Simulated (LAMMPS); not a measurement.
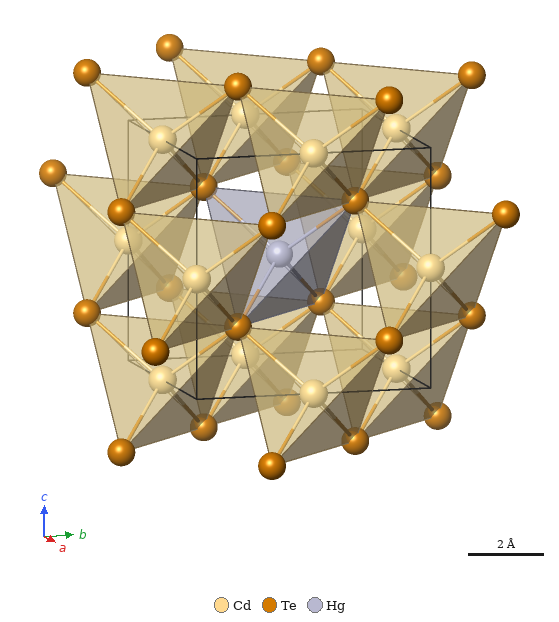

The structure as given in the input (polyhedral view of the cell of the calculation, seen slightly off an axis; polyhedra are completed across the faces of the cell). An atom can appear more than once, as a periodic image.

Cd3HgTe4: geometry relaxation

System: Cd3HgTe4 (8 atoms in the cell).
Method: classical potential CdTeZnSeHgS0.sw (style sw) (LAMMPS 22 Jul 2025 update 4).

The structure was built on a prototype by a generator; it need not be a known phase. The geometry comes from this level: r2SCAN.

Input file:
```
units metal
boundary p p p
atom_style atomic
read_data data.lmp
pair_style sw
pair_coeff * * CdTeZnSeHgS0.sw Cd Te Hg
thermo_style custom step pe press pxx pyy pzz pyz pxz pxy vol fmax
thermo_modify format float %.8f
dump 1 all custom 10 dump.lmp id type x y z fx fy fz
dump_modify 1 sort id format float %.8f
thermo 10
fix 1 all box/relax tri 0.0 vmax 0.001
min_style cg
minimize 0.0 1.0e-6 400 4000
minimize 0.0 1.0e-6 400 4000
unfix 1
undump 1
write_dump all custom end.lmp id type x y z modify sort id format float %.8f
run 0
```

File data.lmp:
```
crystal

8 atoms
3 atom types

0.0 6.56138460 xlo xhi
0.0 6.56138460 ylo yhi
0.0 6.56138460 zlo zhi
0.00000000 -0.00000000 -0.00000000 xy xz yz

Masses

1 112.4140
2 127.6000
3 200.5920

Atoms

1 1 3.28069230 0.00000000 0.00000000
2 2 4.92546937 1.63591523 1.63591523
3 1 6.56138460 3.28069230 0.00000000
4 2 1.63591523 4.92546937 1.63591523
5 1 6.56138460 0.00000000 3.28069230
6 2 1.63591523 1.63591523 4.92546937
7 3 3.28069230 3.28069230 3.28069230
8 2 4.92546937 4.92546937 4.92546937
```

Run on 1 thread of Arm Neoverse V2, 24 GiB of memory available, shared host.

Run as:
```bash
lmp -in in.lmp -log none -nocite
```

Output:
```
using 1 OpenMP thread(s) per MPI task
Reading data file ...
  triclinic box = (0 0 0) to (6.5613846 6.5613846 6.5613846) with tilt (0 -0 -0)
  1 by 1 by 1 MPI processor grid
  reading atoms ...
  8 atoms
  read_data CPU = 0.000 seconds
Neighbor list info ...
  max neighbors/atom: 2000, page size: 100000
  master list distance cutoff = 6.6320004
  ghost atom cutoff = 6.6320004
  binsize = 3.3160002, bins = 2 2 2
  1 neighbor lists, perpetual/occasional/extra = 1 0 0
  (1) pair sw, perpetual
      attributes: full, newton on
      pair build: full/bin/atomonly
      stencil: full/bin/3d
      bin: standard
Setting up cg style minimization ...
  Unit style    : metal
  Current step  : 0
WARNING: Energy due to 6 extra global DOFs will be included in minimizer energies
 (src/src/min.cpp:222)
Per MPI rank memory allocation (min/avg/max) = 4.083 | 4.083 | 4.083 Mbytes
   Step         PotEng         Press           Pxx            Pyy            Pzz            Pyz            Pxz            Pxy           Volume          Fmax
         0  -16.11548788 -16115.21686286 -16115.21685744 -16115.21686556 -16115.21686556 0.00000273 0.00000002 0.00000002 282.47920670 0.05818859
        10  -16.16976578 -4272.18986553 -4272.18986136 -4272.18986761 -4272.18986761 0.00000207 0.00000002 0.00000002 274.08929178 0.05954388
        18  -16.17586549 -0.00248039 -0.00244229 -0.00249944 -0.00249944 0.00000961 -0.00000020 -0.00000020 271.28203396 0.00000000
Loop time of 0.000672699 on 1 procs for 18 steps with 8 atoms

100.0% CPU use with 1 MPI tasks x 1 OpenMP threads

Minimization stats:
  Stopping criterion = force tolerance
  Energy initial, next-to-last, final =
     -16.1154878766431  -16.1758654926002  -16.1758654933836
  Force two-norm initial, final = 4.9253479 7.3740595e-07
  Force max component initial, final = 2.8412685 4.2895212e-07
  Final line search alpha, max atom move = 1 4.2895212e-07
  Iterations, force evaluations = 18 22

MPI task timing breakdown:
Section |  min time  |  avg time  |  max time  |%varavg| %total
---------------------------------------------------------------
Pair    | 0.00049193 | 0.00049193 | 0.00049193 |   0.0 | 73.13
Neigh   | 0          | 0          | 0          |   0.0 |  0.00
Comm    | 2.0534e-05 | 2.0534e-05 | 2.0534e-05 |   0.0 |  3.05
Output  | 2.6307e-05 | 2.6307e-05 | 2.6307e-05 |   0.0 |  3.91
Modify  | 0          | 0          | 0          |   0.0 |  0.00
Other   |            | 0.0001339  |            |       | 19.91

Nlocal:              8 ave           8 max           8 min
Histogram: 1 0 0 0 0 0 0 0 0 0
Nghost:            271 ave         271 max         271 min
Histogram: 1 0 0 0 0 0 0 0 0 0
Neighs:              0 ave           0 max           0 min
Histogram: 1 0 0 0 0 0 0 0 0 0
FullNghs:          272 ave         272 max         272 min
Histogram: 1 0 0 0 0 0 0 0 0 0

Total # of neighbors = 272
Ave neighs/atom = 34
Neighbor list builds = 0
Dangerous builds = 0
Setting up cg style minimization ...
  Unit style    : metal
  Current step  : 18
WARNING: Energy due to 6 extra global DOFs will be included in minimizer energies
 (src/src/min.cpp:222)
Per MPI rank memory allocation (min/avg/max) = 5.334 | 5.334 | 5.334 Mbytes
   Step         PotEng         Press           Pxx            Pyy            Pzz            Pyz            Pxz            Pxy           Volume          Fmax
        18  -16.17586549 -0.00248041 -0.00243877 -0.00250123 -0.00250123 0.00000962 -0.00000196 -0.00000197 271.28203396 0.00000000
        19  -16.17586549 0.00000060 0.00003289 -0.00001555 -0.00001555 0.00000559 -0.00000147 -0.00000147 271.28203237 0.00000000
Loop time of 9.9366e-05 on 1 procs for 1 steps with 8 atoms

99.6% CPU use with 1 MPI tasks x 1 OpenMP threads

Minimization stats:
  Stopping criterion = force tolerance
  Energy initial, next-to-last, final =
     -16.1758654933845  -16.1758654933845  -16.1758654933845
  Force two-norm initial, final = 7.2754275e-07 1.0235934e-08
  Force max component initial, final = 4.2351028e-07 5.5686996e-09
  Final line search alpha, max atom move = 1 5.5686996e-09
  Iterations, force evaluations = 1 2

MPI task timing breakdown:
Section |  min time  |  avg time  |  max time  |%varavg| %total
---------------------------------------------------------------
Pair    | 6.5316e-05 | 6.5316e-05 | 6.5316e-05 |   0.0 | 65.73
Neigh   | 0          | 0          | 0          |   0.0 |  0.00
Comm    | 2.79e-06   | 2.79e-06   | 2.79e-06   |   0.0 |  2.81
Output  | 0          | 0          | 0          |   0.0 |  0.00
Modify  | 0          | 0          | 0          |   0.0 |  0.00
Other   |            | 3.126e-05  |            |       | 31.46

Nlocal:              8 ave           8 max           8 min
Histogram: 1 0 0 0 0 0 0 0 0 0
Nghost:            271 ave         271 max         271 min
Histogram: 1 0 0 0 0 0 0 0 0 0
Neighs:              0 ave           0 max           0 min
Histogram: 1 0 0 0 0 0 0 0 0 0
FullNghs:          272 ave         272 max         272 min
Histogram: 1 0 0 0 0 0 0 0 0 0

Total # of neighbors = 272
Ave neighs/atom = 34
Neighbor list builds = 0
Dangerous builds = 0
WARNING: No fixes with time integration, atoms won't move
Setting up Verlet run ...
  Unit style    : metal
  Current step  : 19
  Time step     : 0.001
Per MPI rank memory allocation (min/avg/max) = 2.958 | 2.958 | 2.958 Mbytes
   Step         PotEng         Press           Pxx            Pyy            Pzz            Pyz            Pxz            Pxy           Volume          Fmax
        19  -16.17586549 0.00000060 0.00003289 -0.00001555 -0.00001555 0.00000559 -0.00000147 -0.00000147 271.28203237 0.00000000
Loop time of 9.47e-07 on 1 procs for 0 steps with 8 atoms

0.0% CPU use with 1 MPI tasks x 1 OpenMP threads

MPI task timing breakdown:
Section |  min time  |  avg time  |  max time  |%varavg| %total
---------------------------------------------------------------
Pair    | 0          | 0          | 0          |   0.0 |  0.00
Neigh   | 0          | 0          | 0          |   0.0 |  0.00
Comm    | 0          | 0          | 0          |   0.0 |  0.00
Output  | 0          | 0          | 0          |   0.0 |  0.00
Modify  | 0          | 0          | 0          |   0.0 |  0.00
Other   |            | 9.47e-07   |            |       |100.00

Nlocal:              8 ave           8 max           8 min
Histogram: 1 0 0 0 0 0 0 0 0 0
Nghost:            271 ave         271 max         271 min
Histogram: 1 0 0 0 0 0 0 0 0 0
Neighs:              0 ave           0 max           0 min
Histogram: 1 0 0 0 0 0 0 0 0 0
FullNghs:          272 ave         272 max         272 min
Histogram: 1 0 0 0 0 0 0 0 0 0

Total # of neighbors = 272
Ave neighs/atom = 34
Neighbor list builds = 0
Dangerous builds = 0
```

Trajectory as extended XYZ (Å, eV, eV/Å), 4 frames, from step=0 to step=19:
```
8
Lattice="6.5614 0.0000 0.0000 0.0000 6.5614 0.0000 0.0000 0.0000 6.5614" Properties=species:S:1:pos:R:3:forces:R:3 step=0 energy=-16.11549 pressure_GPa=-1.61
Cd    3.2807    0.0000    0.0000    0.0000   0.0000   0.0000
Te    4.9255    1.6359    1.6359   -0.0582   0.0582   0.0582
Cd    6.5614    3.2807    0.0000    0.0000   0.0000   0.0000
Te    1.6359    4.9255    1.6359    0.0582  -0.0582   0.0582
Cd    6.5614    0.0000    3.2807    0.0000   0.0000   0.0000
Te    1.6359    1.6359    4.9255    0.0582   0.0582  -0.0582
Hg    3.2807    3.2807    3.2807    0.0000   0.0000   0.0000
Te    4.9255    4.9255    4.9255   -0.0582  -0.0582  -0.0582
8
Lattice="6.4958 0.0000 0.0000 0.0000 6.4958 0.0000 0.0000 0.0000 6.4958" Properties=species:S:1:pos:R:3:forces:R:3 step=10 energy=-16.16977 pressure_GPa=-0.43
Cd    3.2807    0.0328    0.0328    0.0000   0.0000   0.0000
Te    4.9087    1.6527    1.6527   -0.0595   0.0595   0.0595
Cd    6.5286    3.2807    0.0328    0.0000   0.0000   0.0000
Te    1.6527    4.9087    1.6527    0.0595  -0.0595   0.0595
Cd    6.5286    0.0328    3.2807    0.0000   0.0000   0.0000
Te    1.6527    1.6527    4.9087    0.0595   0.0595  -0.0595
Hg    3.2807    3.2807    3.2807    0.0000   0.0000   0.0000
Te    4.9087    4.9087    4.9087   -0.0595  -0.0595  -0.0595
8
Lattice="6.4735 0.0000 0.0000 0.0000 6.4735 0.0000 0.0000 0.0000 6.4735" Properties=species:S:1:pos:R:3:forces:R:3 step=18 energy=-16.17587 pressure_GPa=-0.00
Cd    3.2807    0.0439    0.0439    0.0000   0.0000   0.0000
Te    4.8967    1.6647    1.6647    0.0000   0.0000   0.0000
Cd    6.5175    3.2807    0.0439    0.0000   0.0000   0.0000
Te    1.6647    4.8967    1.6647    0.0000   0.0000   0.0000
Cd    6.5175    0.0439    3.2807    0.0000   0.0000   0.0000
Te    1.6647    1.6647    4.8967    0.0000   0.0000   0.0000
Hg    3.2807    3.2807    3.2807    0.0000   0.0000   0.0000
Te    4.8967    4.8967    4.8967    0.0000   0.0000   0.0000
8
Lattice="6.4735 0.0000 0.0000 0.0000 6.4735 0.0000 0.0000 0.0000 6.4735" Properties=species:S:1:pos:R:3:forces:R:3 step=19 energy=-16.17587 pressure_GPa=0.00
Cd    3.2807    0.0439    0.0439    0.0000   0.0000   0.0000
Te    4.8967    1.6647    1.6647    0.0000   0.0000   0.0000
Cd    0.0439    3.2807    0.0439    0.0000   0.0000   0.0000
Te    1.6647    4.8967    1.6647    0.0000   0.0000   0.0000
Cd    0.0439    0.0439    3.2807    0.0000   0.0000   0.0000
Te    1.6647    1.6647    4.8967    0.0000   0.0000   0.0000
Hg    3.2807    3.2807    3.2807    0.0000   0.0000   0.0000
Te    4.8967    4.8967    4.8967    0.0000   0.0000   0.0000
```

Summary:

- outcome: converged
- space group (tolerance 0.01 Å): P-43m (215)
- potential energy: −16.1759 eV
- pressure: 0.00 GPa
- final volume: 271.28 Å³
- final cell: a = 6.474 Å, b = 6.474 Å, c = 6.474 Å, α = 90.00°, β = 90.00°, γ = 90.00°
- peak memory: 0.029 GiB

Cost: the LAMMPS run behind this (8 atoms in its input) needed 0.12 s of wall time on one thread of Arm Neoverse V2. The machine was shared with other jobs, which can slow a run.
